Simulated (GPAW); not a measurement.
# FeO (F-43m) in GPAW: further runs

One crystal, FeO, is run at these levels: LDA; tasks: magnons.

All numbers are computed with GPAW 26.7.0; they aren't measurements. Logs are shortened: lines on timing, memory, paths and dates and some standing lists are left out, and cuts for length are marked. The log counts tension as positive stress, the text compression.

## (1) The crystal as given

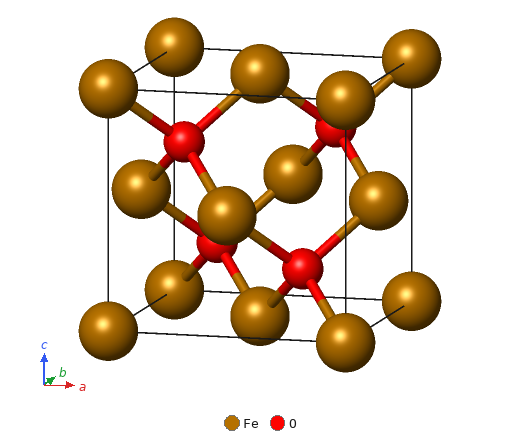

The structure, seen slightly off an axis (iron orange, oxygen red).

The cell comes from a database or a generator and needn't be the stable form of this composition.

## (2) Magnons, LDA, collinear spin, ferromagnetic start

Input file run.py:

```python
import numpy as np
from ase.dft.bandgap import bandgap
from ase.io import read, write
from gpaw import GPAW, PW
from gpaw.response import ResponseContext, ResponseGroundStateAdapter
from gpaw.response.chiks import ChiKSCalculator
from gpaw.response.heisenberg import calculate_fm_magnon_energies
from gpaw.response.localft import LocalFTCalculator
from gpaw.response.mft import IsotropicExchangeCalculator
from gpaw.response.site_kernels import SphericalSiteKernels

atoms = read('FeO.xyz')
atoms.set_initial_magnetic_moments([4.0, 0.0])

calc = GPAW(mode=PW(600),
            xc='LDA',
            kpts={'size': (8, 8, 8), 'gamma': True},
            occupations={'name': 'fermi-dirac', 'width': 0.05},
            nbands=17,
            convergence={'density': 0.0001},
            maxiter=150,
            txt='gpaw.txt')
atoms.calc = calc
energy = atoms.get_potential_energy()
calc.write('gs.gpw')
write('result.traj', atoms)
print(f'Energy: {energy:.6f} eV')
print('Moments:', calc.get_magnetic_moments().round(3))
print('Fermi level:', round(calc.get_fermi_level(), 4), 'eV')
print(f'Gap: {bandgap(calc)[0]:.4f} eV, direct: {bandgap(calc, direct=True)[0]:.4f} eV')

dense = calc.fixed_density(kpts={'size': (8, 8, 8), 'gamma': True},
                           nbands=31, convergence={'bands': 25, 'eigenstates': 1e-12},
                           update_fermi_level=True, maxiter=300, txt='dense.txt')
dense.write('dense.gpw', mode='all')

sites = [0]
moments = calc.get_magnetic_moments()[sites]
q_qc = np.array([[0.0, 0.0, 0.0], [0.125, 0.0, 0.0], [0.25, 0.0, 0.0], [0.5, 0.0, 0.0], [0.125, 0.125, 0.0], [0.25, 0.25, 0.0], [0.5, 0.5, 0.0]])
gs = ResponseGroundStateAdapter.from_gpw_file('dense.gpw')
context = ResponseContext(txt='mft.txt')
chiks = ChiKSCalculator(gs, context, ecut=150, nbands=25, gammacentered=True)
exchange = IsotropicExchangeCalculator(chiks, LocalFTCalculator.from_rshe_parameters(gs, context))
kernels = SphericalSiteKernels(atoms.positions[sites], [[0.96] * len(sites)])
J_qab = np.array([exchange(q_c, kernels)[..., 0] for q_c in q_qc])
E_qn = calculate_fm_magnon_energies(J_qab, q_qc, moments)
np.savetxt('exchange.dat', np.c_[q_qc, 1000 * J_qab.real.reshape((len(q_qc), -1))], fmt='%.4f')
np.savetxt('magnons.dat', np.c_[q_qc, 1000 * E_qn.real], fmt='%.4f')
for q_c, E_n in zip(q_qc, E_qn):
    print(q_c.round(4), 'magnon energies (meV):', (1000 * E_n.real).round(2))
```

Input file FeO.xyz:

```xyz
2
Lattice="0.0000000000 2.3332595778 2.3332595778 2.3332595778 0.0000000000 2.3332595778 2.3332595778 2.3332595778 0.0000000000" Properties=species:S:1:pos:R:3 pbc="T T T"
Fe     0.0000000000      0.0000000000      0.0000000000
O      1.1666297889      1.1666297889      1.1666297889
```

Potentials or basis: the program's PAW data sets (release 1.2.1) made for this functional, pw.

Started as:

```sh
$ OMP_NUM_THREADS=1 python run.py
```

gpaw.txt:

```text
__  _  _
 | _ |_)|_||  |
 |__||  | ||/\| - 26.7.0

Input parameters:
  mode=PW(ecut=600.0),
  convergence={'density': 0.0001},
  kpts=MonkhorstPack(size=(8, 8, 8), gamma=True),
  maxiter=150,
  nbands=17,
  occupations=Occupations(name='fermi-dirac', width=0.05),
  xc=XC(name='LDA')

Diagonalizing LCAO Hamiltonian
Converting LCAO to pw mode

           O

       Fe

Atoms  # Å, Bohr magnetons
|   | symbol |        x |        y |        z |    initial magnetic moments |
|---|--------|----------|----------|----------|-----------------------------|
| 0 |     Fe | 0.000000 | 0.000000 | 0.000000 | ( 0.0000,  0.0000,  4.0000) |
| 1 |      O | 1.166630 | 1.166630 | 1.166630 | ( 0.0000,  0.0000,  0.0000) |

Unit cell  # Å
| periodic |        x |        y |        z |  lengths |    angles |
|----------|----------|----------|----------|----------|-----------|
|      yes | 0.000000 | 2.333260 | 2.333260 | 3.299727 | 60.000000 |
|      yes | 2.333260 | 0.000000 | 2.333260 | 3.299727 | 60.000000 |
|      yes | 2.333260 | 2.333260 | 0.000000 | 3.299727 | 60.000000 |

Number of symmetries: 24
Symmetry operations  # r_c * U_cc + t_c -> r_c
|    | kind |            matrix            |
|----|------|------------------------------|
|  0 |  E   |  1, 0, 0,  0, 1, 0,  0, 0, 1 |
|  1 |  σ   |  1, 0, 0,  0, 0, 1,  0, 1, 0 |
|  2 |  σ   |  1, 0,-1,  0, 1,-1,  0, 0,-1 |
|  3 |  C3  |  1, 0,-1,  0, 0,-1,  0, 1,-1 |
|  4 |  C3  |  1,-1, 0,  0,-1, 1,  0,-1, 0 |
|  5 |  σ   |  1,-1, 0,  0,-1, 0,  0,-1, 1 |
|  6 |  σ   |  0, 1, 0,  1, 0, 0,  0, 0, 1 |
|  7 |  C3  |  0, 1, 0,  0, 0, 1,  1, 0, 0 |
|  8 |  C2  |  0, 1,-1,  1, 0,-1,  0, 0,-1 |
|  9 |  S4  |  0, 1,-1,  0, 0,-1,  1, 0,-1 |
| 10 |  C3  |  0, 0, 1,  1, 0, 0,  0, 1, 0 |
| 11 |  σ   |  0, 0, 1,  0, 1, 0,  1, 0, 0 |
| 12 |  S4  |  0, 0,-1,  1, 0,-1,  0, 1,-1 |
| 13 |  C3  |  0, 0,-1,  0, 1,-1,  1, 0,-1 |
| 14 |  S4  |  0,-1, 1,  1,-1, 0,  0,-1, 0 |
| 15 |  C2  |  0,-1, 1,  0,-1, 0,  1,-1, 0 |
| 16 |  C3  |  0,-1, 0,  1,-1, 0,  0,-1, 1 |
| 17 |  S4  |  0,-1, 0,  0,-1, 1,  1,-1, 0 |
| 18 |  S4  | -1, 1, 0, -1, 0, 1, -1, 0, 0 |
| 19 |  C3  | -1, 1, 0, -1, 0, 0, -1, 0, 1 |
| 20 |  C3  | -1, 0, 1, -1, 1, 0, -1, 0, 0 |
| 21 |  S4  | -1, 0, 1, -1, 0, 0, -1, 1, 0 |
| 22 |  σ   | -1, 0, 0, -1, 1, 0, -1, 0, 1 |
| 23 |  C2  | -1, 0, 0, -1, 0, 1, -1, 1, 0 |

BZ-sampling:
  Number of BZ points: 512
  Number of IBZ points: 29

  Monkhorst-Pack size: [8, 8, 8]
  Monkhorst-Pack shift: [0.0625, 0.0625, 0.0625]

K-points  # in reciprocal-cell coordinates
|     |                                coordinates |     weight |
|-----|--------------------------------------------|------------|
|   0 | (  0.00000000,   0.00000000,   0.00000000) | 0.00195312 |
|   1 | (  0.12500000,   0.12500000,   0.00000000) | 0.01171875 |
|   2 | (  0.12500000,   0.12500000,   0.12500000) | 0.01562500 |
|   3 | (  0.25000000,   0.12500000,   0.12500000) | 0.02343750 |
|   4 | (  0.25000000,   0.25000000,   0.00000000) | 0.01171875 |
|   5 | (  0.25000000,   0.25000000,   0.12500000) | 0.04687500 |
|   6 | (  0.25000000,   0.25000000,   0.25000000) | 0.01562500 |
|   7 | (  0.37500000,   0.25000000,  -0.37500000) | 0.04687500 |
|   8 | (  0.37500000,   0.25000000,   0.12500000) | 0.04687500 |
|   9 | (  0.37500000,   0.25000000,   0.25000000) | 0.04687500 |
| ... |                                            |            |
|  28 | (  0.50000000,   0.50000000,   0.50000000) | 0.00781250 |

Plane wave coefficients: 877
Cutoff: 600.0 eV

Spin-components: 2 (collinear spins)
Bands:           17
Projectors:      11
Spin-degeneracy: 1
Datatype:        complex128

Parallelization:
  kpt:    1
  domain: 1
  band:   1

Density:
  Valence electrons: 14.0
  Components: 2
  Grid points: [20 20 20]
  Charge: 0.0  # |e|

Potential:
  Grid points: [20 20 20]

species:
  Fe:
    name:    Iron
    Z:       26.0
    valence: 8
    core:    18
    charge:  0.0  # [|e|]
    compensation charges:
      type: gauss
      rc: 0.33  # [Å]
      lmax: 2
    cutoffs:
      filter: 2.06  # [Å]
      core: 2.67  # [Å]
    projectors
    | kind |    occ | energy [eV] | rcut [Å] |
    |------|--------|-------------|----------|
    |   4s |  2.000 |      -5.481 |    1.164 |
    |   4p |  0.000 |      -1.431 |    1.058 |
    |   3d |  6.000 |      -7.753 |    1.058 |
    |    s |        |      21.730 |    1.164 |
    |    p |        |      25.780 |    1.058 |
    |    d |        |      19.459 |    1.058 |

    Using partial waves for Fe as LCAO basis

  O:
    name:    Oxygen
    Z:       8.0
    valence: 6
    core:    2
    charge:  0.0  # [|e|]
    compensation charges:
      type: gauss
      rc: 0.21  # [Å]
      lmax: 2
    cutoffs:
      filter: 1.17  # [Å]
      core: 0.83  # [Å]
    projectors
    | kind |    occ | energy [eV] | rcut [Å] |
    |------|--------|-------------|----------|
    |   2s |  2.000 |     -23.752 |    0.688 |
    |   2p |  4.000 |      -9.195 |    0.598 |
    |    s |        |       3.459 |    0.688 |
    |    p |        |      18.016 |    0.598 |
    |    d |        |       0.000 |    0.619 |

    Using partial waves for O as LCAO basis

Reference energy: -36585.847439  # eV

eigensolver:
  PPCG
  Converge bands: occupied
  niter=2

density mixing:
  MSR1-Mixer
  Pratt-step length: 0.05
  Maximum mixing coefficient: 0.75
  Old densities: 10
  SVD Regularization: 0.005
  Good broyden scale: 1.0
  Trust region scale: 1.0
  Backstep threshold: 4.0
  History deletion threshold: 6.0
  Fourier metric: weight=20.0, sigma=0.015

occupation numbers:
  Fermi-Dirac:
    width: 0.0500  # eV

poisson solver:
  ecut: 4800.0  # eV

xc functional:
  name: None

convergence criteria:
- Maximum integral of absolute [dens]ity change: 0.0001 electrons / valence electron
- Maximum [total energy] change in last 3 cyles: 0.0005 eV / valence electron
- Maximum integral of absolute [eigenst]ate change: 4e-08 eV^2 / valence electron
maximum number of iterations: 150

SCF iterations
|iter     | |      energy | eigst |  dens |  magmom |
|---------|-|-------------|-------|-------|---------|
|iter:   1| |  -18.369465 | -0.11 |       |  +4.0029|
|iter:   2| |  -18.044623 | -1.51 | -0.83 |  +4.0050|
|iter:   3| |  -17.350035 | -1.31 | -0.88 |  +3.9927|
|iter:   4| |  -17.354452 | -2.73 | -1.30 |  +3.9963|
|iter:   5| |  -17.361476 | -2.95 | -1.57 |  +4.0000|
|iter:   6| |  -17.362681 | -3.42 | -1.85 |  +4.0027|
|iter:   7| |  -17.363258c| -3.98 | -2.39 |  +4.0038|
|iter:   8| |  -17.363283c| -5.48 | -3.04 |  +4.0039|
|iter:   9| |  -17.363285c| -7.03 | -3.60 |  +4.0038|
|iter:  10| |  -17.363285c| -8.18c| -4.75c|  +4.0038|

Converged in 10 steps
Energy contributions relative to reference atoms: (reference = -36585.847439)

Energy contributions:
  Kinetic:          17.771026
  Coulomb:         -16.763883
  Zero:              0.166795
  External:          0.000000
  Xc:              -18.528019
  Entropy:          -0.018406
  Spinorbit:         0.000000
  ----------------------------
  Free energy:     -17.372488
  Extrapolated:    -17.363285

dipole moment: (-12.410970, -12.410970, -12.410970)  # |e|*Ang

Total magnetic moment: (0.000000, 0.000000, 4.003837)

Local magnetic moments
|        x |        y |        z |
|----------|----------|----------|
| 0.000000 | 0.000000 | 3.477085 |  # Fe   0
| 0.000000 | 0.000000 | 0.233092 |  # O    1

Fermi level: 5.897
Eigenvalues  # (at kpt = [0.000, 0.000, 0.000])
| band index |      eig [eV] | occ [0-1] |      eig [eV] | occ [0-1] |
|------------|---------------|-----------|---------------|-----------|
|          0 |       -13.792 |     1.000 |       -13.210 |     1.000 |
|          1 |        -0.443 |     1.000 |         0.898 |     1.000 |
|          2 |        -0.443 |     1.000 |         0.898 |     1.000 |
|          3 |        -0.443 |     1.000 |         0.898 |     1.000 |
|          4 |         2.708 |     1.000 |         5.721 |     0.971 |
|          5 |         2.708 |     1.000 |         6.007 |     0.099 |
|          6 |         5.094 |     1.000 |         6.007 |     0.099 |
|          7 |         5.693 |     0.983 |         8.315 |     0.000 |
|          8 |         5.693 |     0.983 |         8.315 |     0.000 |
|          9 |         5.693 |     0.983 |         8.315 |     0.000 |
|         10 |        12.510 |     0.000 |        15.483 |     0.000 |
|         11 |        12.510 |     0.000 |        15.483 |     0.000 |
|         12 |        12.510 |     0.000 |        15.483 |     0.000 |
|         13 |        18.490 |     0.000 |        19.319 |     0.000 |
|         14 |        18.490 |     0.000 |        19.319 |     0.000 |
|        ... |               |           |               |           |
|         16 |        24.152 |     0.000 |        24.504 |     0.000 |

No gap
No difference between direct/indirect transitions
# Writing to gs.gpw (mode='')
```

Wall time 2.2 min (1 thread of Arm Neoverse V1, shared host); peak memory 0.4 GiB.

Results:

```yaml
Free_energy: -17.3725 eV
Band_gap_on_the_k_mesh: none (metal or under the smearing width)
Net_moment: 4.00 μB per cell
Site_moments: Fe +3.48; O +0.23 μB
```

Caveat: the number of bands moves the energies at small q by some ten meV; the exchange constants hang on this mesh and on the site radius; magnon energies are noisy on this mesh; a cell with one magnetic atom can't hold antiferromagnetic order, which such compounds often take; semilocal functionals often make such compounds metallic where correlation or magnetic order opens a gap, which also shifts bond lengths. With open d or f shells a metallic result of LDA can be an artefact of self-interaction; +U or a hybrid may open a gap.

## (3) Magnons, LDA, collinear spin, ferromagnetic start

This run uses another cell than the first one, of 12.97 Å³/atom, 1.021 times its volume.

run.py, as its differences from that of step 2:

```diff
@@ -43,3 +43,3 @@
 exchange = IsotropicExchangeCalculator(chiks, LocalFTCalculator.from_rshe_parameters(gs, context))
-kernels = SphericalSiteKernels(atoms.positions[sites], [[0.96] * len(sites)])
+kernels = SphericalSiteKernels(atoms.positions[sites], [[0.967] * len(sites)])
 J_qab = np.array([exchange(q_c, kernels)[..., 0] for q_c in q_qc])
```

Input file FeO.xyz:

```xyz
2
Lattice="0.0000000000 2.3496915246 2.3496915246 2.3496915246 0.0000000000 2.3496915246 2.3496915246 2.3496915246 0.0000000000" Properties=species:S:1:pos:R:3 pbc="T T T"
Fe     0.0000000000      0.0000000000      0.0000000000
O      1.1748457623      1.1748457623      1.1748457623
```

Potentials or basis: the program's PAW data sets (release 1.2.1) made for this functional, pw.

Started as:

```sh
$ OMP_NUM_THREADS=1 python run.py
```

gpaw.txt:

```text
__  _  _
 | _ |_)|_||  |
 |__||  | ||/\| - 26.7.0

Input parameters:
  mode=PW(ecut=600.0),
  convergence={'density': 0.0001},
  kpts=MonkhorstPack(size=(8, 8, 8), gamma=True),
  maxiter=150,
  nbands=17,
  occupations=Occupations(name='fermi-dirac', width=0.05),
  xc=XC(name='LDA')

Diagonalizing LCAO Hamiltonian
Converting LCAO to pw mode

           O

       Fe

Atoms  # Å, Bohr magnetons
|   | symbol |        x |        y |        z |    initial magnetic moments |
|---|--------|----------|----------|----------|-----------------------------|
| 0 |     Fe | 0.000000 | 0.000000 | 0.000000 | ( 0.0000,  0.0000,  4.0000) |
| 1 |      O | 1.174846 | 1.174846 | 1.174846 | ( 0.0000,  0.0000,  0.0000) |

Unit cell  # Å
| periodic |        x |        y |        z |  lengths |    angles |
|----------|----------|----------|----------|----------|-----------|
|      yes | 0.000000 | 2.349692 | 2.349692 | 3.322966 | 60.000000 |
|      yes | 2.349692 | 0.000000 | 2.349692 | 3.322966 | 60.000000 |
|      yes | 2.349692 | 2.349692 | 0.000000 | 3.322966 | 60.000000 |

Number of symmetries: 24
Symmetry operations  # r_c * U_cc + t_c -> r_c
|    | kind |            matrix            |
|----|------|------------------------------|
|  0 |  E   |  1, 0, 0,  0, 1, 0,  0, 0, 1 |
|  1 |  σ   |  1, 0, 0,  0, 0, 1,  0, 1, 0 |
|  2 |  σ   |  1, 0,-1,  0, 1,-1,  0, 0,-1 |
|  3 |  C3  |  1, 0,-1,  0, 0,-1,  0, 1,-1 |
|  4 |  C3  |  1,-1, 0,  0,-1, 1,  0,-1, 0 |
|  5 |  σ   |  1,-1, 0,  0,-1, 0,  0,-1, 1 |
|  6 |  σ   |  0, 1, 0,  1, 0, 0,  0, 0, 1 |
[... 157 lines left out ...]
|iter:   6| |  -17.304827 | -3.39 | -1.82 |  +4.0040|
|iter:   7| |  -17.305429c| -4.01 | -2.38 |  +4.0046|
|iter:   8| |  -17.305453c| -5.37 | -3.03 |  +4.0048|
|iter:   9| |  -17.305455c| -6.97 | -3.58 |  +4.0048|
|iter:  10| |  -17.305455c| -8.06c| -4.72c|  +4.0048|

Converged in 10 steps
Energy contributions relative to reference atoms: (reference = -36585.847439)

Energy contributions:
  Kinetic:          16.428624
  Coulomb:         -15.695352
  Zero:              0.164183
  External:          0.000000
  Xc:              -18.193372
  Entropy:          -0.019076
  Spinorbit:         0.000000
  ----------------------------
  Free energy:     -17.314993
  Extrapolated:    -17.305455

dipole moment: (-12.465416, -12.465416, -12.465416)  # |e|*Ang

Total magnetic moment: (0.000000, 0.000000, 4.004764)

Local magnetic moments
|        x |        y |        z |
|----------|----------|----------|
| 0.000000 | 0.000000 | 3.480547 |  # Fe   0
| 0.000000 | 0.000000 | 0.229625 |  # O    1

Fermi level: 5.677
Eigenvalues  # (at kpt = [0.000, 0.000, 0.000])
| band index |      eig [eV] | occ [0-1] |      eig [eV] | occ [0-1] |
|------------|---------------|-----------|---------------|-----------|
|          0 |       -13.882 |     1.000 |       -13.309 |     1.000 |
|          1 |        -0.560 |     1.000 |         0.778 |     1.000 |
|          2 |        -0.560 |     1.000 |         0.778 |     1.000 |
|          3 |        -0.560 |     1.000 |         0.778 |     1.000 |
|          4 |         2.483 |     1.000 |         5.454 |     0.989 |
|          5 |         2.483 |     1.000 |         5.785 |     0.104 |
|          6 |         4.830 |     1.000 |         5.785 |     0.104 |
|          7 |         5.403 |     0.996 |         8.018 |     0.000 |
|          8 |         5.403 |     0.996 |         8.018 |     0.000 |
|          9 |         5.403 |     0.996 |         8.018 |     0.000 |
|         10 |        12.271 |     0.000 |        15.246 |     0.000 |
|         11 |        12.271 |     0.000 |        15.246 |     0.000 |
|         12 |        12.271 |     0.000 |        15.246 |     0.000 |
|         13 |        18.100 |     0.000 |        18.927 |     0.000 |
|         14 |        18.100 |     0.000 |        18.927 |     0.000 |
|        ... |               |           |               |           |
|         16 |        23.728 |     0.000 |        24.104 |     0.000 |

No gap
No difference between direct/indirect transitions
# Writing to gs.gpw (mode='')
```

stdout:

```text
Energy: -17.305455 eV
Moments: [3.481 0.23 ]
Fermi level: 5.6773 eV
Gap: 0.0000 eV, direct: 0.0000 eV
[0. 0. 0.] magnon energies (meV): [0.]
[0.125 0.    0.   ] magnon energies (meV): [-11.17]
[0.25 0.   0.  ] magnon energies (meV): [-31.1]
[0.5 0.  0. ] magnon energies (meV): [-64.93]
[0.125 0.125 0.   ] magnon energies (meV): [-19.69]
[0.25 0.25 0.  ] magnon energies (meV): [-47.69]
[0.5 0.5 0. ] magnon energies (meV): [-44.17]
```

Wall time 2.2 min (1 thread of Arm Neoverse V1, shared host); peak memory 0.41 GiB.

What came out:

* Free energy: -17.3150 eV
* Band gap on the k mesh: none (metal or under the smearing width)
* Net moment: 4.00 μB per cell
* Site moments: Fe +3.48; O +0.23 μB

Caveat: the number of bands moves the energies at small q by some ten meV; the exchange constants hang on this mesh and on the site radius; magnon energies are noisy on this mesh; a cell with one magnetic atom can't hold antiferromagnetic order, which such compounds often take; semilocal functionals often make such compounds metallic where correlation or magnetic order opens a gap, which also shifts bond lengths. With open d or f shells a metallic result of LDA can be an artefact of self-interaction; +U or a hybrid may open a gap.

[end of part 1 of 2]
